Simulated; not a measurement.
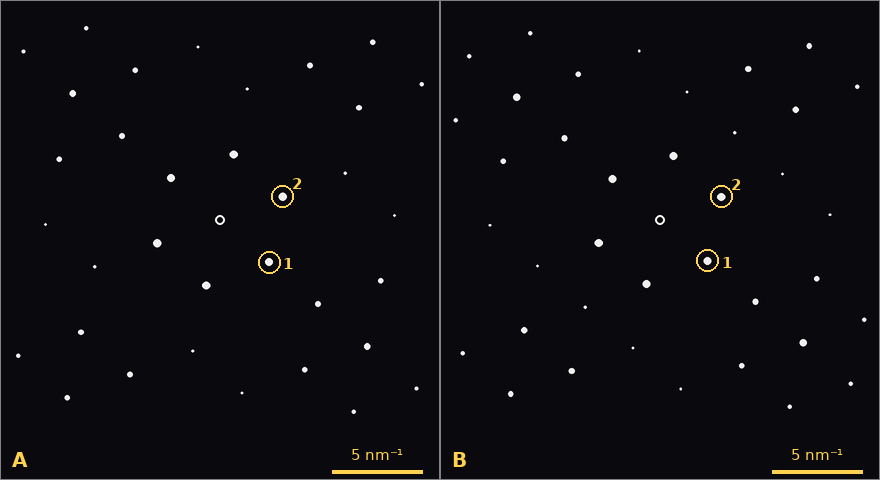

Kinematic electron diffraction patterns (120 kV, B = 0.5 Å², same scale) along [011] of the run's own cell, for the start and the end of one relaxation of BPt with DFT PBE, scalar-relativistic, plane waves, PAW. k mesh 12×12×5. The start is a generated model structure, and the relaxation ends in the nearest stationary point of its symmetry, not necessarily the ground state. Spot 1 is -1 0 0 and spot 2 is 0 -1 1 in both.

Start structure:

```yaml
crystal:
  lattice:
    - [3.20623, 0.00000, 0.00000]
    - [-1.60312, 2.77668, 0.00000]
    - [0.00000, 0.00000, 10.46286]
  atoms:
    - { symbol: B, position: [0.00000, 0.00000, 0.00000] }
    - { symbol: Pt, position: [0.66667, 0.33333, 0.12500] }
    - { symbol: B, position: [0.33333, 0.66667, 0.25000] }
    - { symbol: Pt, position: [0.66667, 0.33333, 0.37500] }
    - { symbol: B, position: [0.00000, 0.00000, 0.50000] }
    - { symbol: Pt, position: [0.33333, 0.66667, 0.62500] }
    - { symbol: B, position: [0.66667, 0.33333, 0.75000] }
    - { symbol: Pt, position: [0.33333, 0.66667, 0.87500] }
```

Question: Which pattern belongs to the start structure, and which to the relaxed one?

Answer: A is the start: its cell gives d(1) = 2.777 Å, d(2) = 2.684 Å and an angle of 61.1°. B is the relaxed structure, with d(1) = 2.857 Å (+2.9 %), d(2) = 2.746 Å (+2.3 %) and 61.3°.

Question: Name reflections whose intensity changes strongly on relaxation.

Answer: 1 -2 2 comes into sight.

Question: Summarise the relaxation behind the change.

Answer: The volume changed by +0.8 % to 11.74 Å³ an atom; with the mean shift removed, the atoms moved by up to 0.08 Å relative to the cell (Pt most); the space group stayed P6_3/mmc (No. 194); the free energy fell by 25 meV an atom. Relaxed cell: a = 3.299 Å, b = 3.299 Å, c = 9.962 Å, α = 90.00°, β = 90.00°, γ = 120.00°.

Run time: a run of the PBE cell relaxation behind this (8 atoms in its input) took 59 s of wall time on one thread of Intel Xeon 6975P-C (Granite Rapids). The command was `dft run input.yaml --threads 1 --pin off --max-ram 2560MiB --backend cpu --events-out ev --progress --plain --runs-dir out`. The host was shared with other jobs. The program was a development build.
